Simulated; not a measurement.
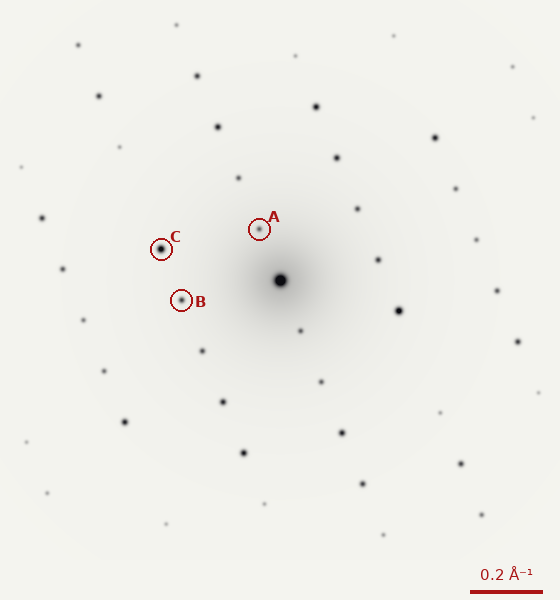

Computed electron diffraction pattern, 200 kV, single scattering only, B = 0.5 Å². The zone axis points towards the electron source and the pattern is seen from the source side.

Te, space group R-3m (No. 166), a = 4.17 Å, c = 19.40 Å (hexagonal axes). Structure: the geometry relaxed with the program, DFT PBEsol, scalar-relativistic, plane waves, PAW; the starting structure was generated, so it need not be a known form of this composition.

Spot A is indexed 0 0 -3 and spot B 0 1 -1.

### Give hkl for C.

C = A + B = 0 1 -4 (d = 2.895 Å).

### Give [uvw].

The cross product of A and B is parallel to [100]; every spot obeys hu + kv + lw = 0.

The PBEsol cell relaxation behind this (3 atoms in its input) took 1.7 min of wall time on one thread (processor not recorded). The program was a development build.
